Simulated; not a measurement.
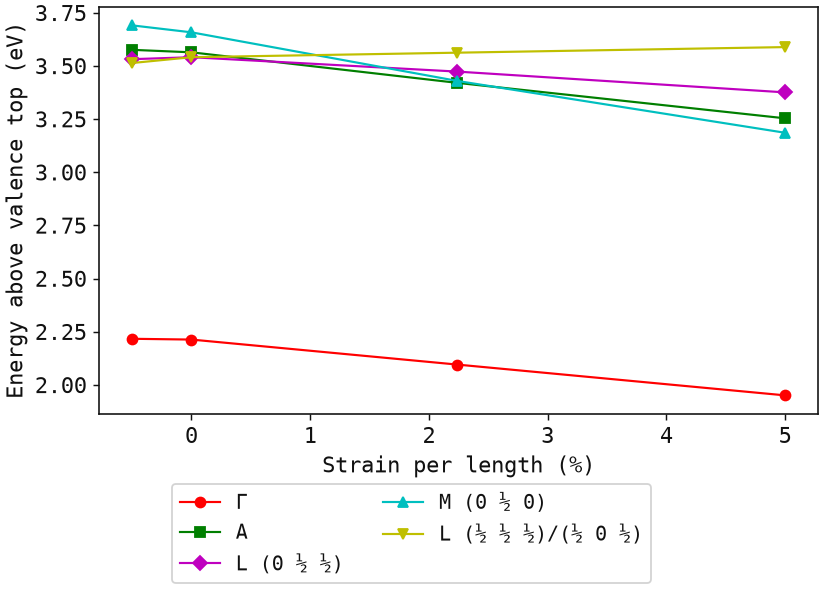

Lowest conduction level at each named k point, counted from the valence-band top at Γ.

System: wurtzite ZnS, space group P6_3mc, 4 atoms in the cell, relaxed with r2SCAN; unstrained, a = 3.805 Å, c = 6.244 Å (hexagonal axes). The cell is strained along x with the other two lengths held, and the atoms are relaxed again with r2SCAN. Points keep the names of the unstrained cell; those that the strain makes unlike carry their reduced coordinates. Computed with an electronic-structure code: PBE, built-in PAW set, no spin polarisation, no spin-orbit coupling, 12×12×4 k mesh, 420 eV cutoff, Fermi-Dirac smearing of 0.02 eV.

### How does the strain split the L points of the conduction band?

Unstrained, the L points are equivalent. At +5 % the lowest conduction level is 3.38 eV at L (0 ½ ½) and 3.59 eV at L (½ ½ ½)/(½ 0 ½) above the valence top, a splitting of 0.21 eV, or 43 meV for each 1 % of strain on average.

### Which of these conduction levels is lowest, and does that change?

The lowest is the one at Γ, over the whole range, so among these points the gap stays direct.

The values:
```csv
strain,Γ (eV),A (eV),L (0 ½ ½) (eV),M (0 ½ 0) (eV),L (½ ½ ½)/(½ 0 ½) (eV)
−0.5 %,2.22,3.58,3.53,3.69,3.51
0 %,2.21,3.56,3.54,3.66,3.54
+2.24 %,2.10,3.42,3.47,3.43,3.56
+5 %,1.95,3.25,3.38,3.19,3.59
```

The strain splits the twofold valence top at Γ, and levels count from its highest part. LDA, GGA and most meta-GGA functionals understate gaps. The usual form of ZnS is zincblende, though both occur.

Run times: 4 timed runs behind this (PBE single point; inputs of 4 atoms) took 3.2 to 24 s of wall time each, on 2 to 4 threads of Intel Xeon at 2.7 GHz (where recorded). Launch command of the longest: `dft run input.yaml --threads 2 --pin off --max-ram 2211MiB --backend cpu --events-out ev --progress --plain --runs-dir out`. Some hosts were shared with other jobs. The program was a development build.
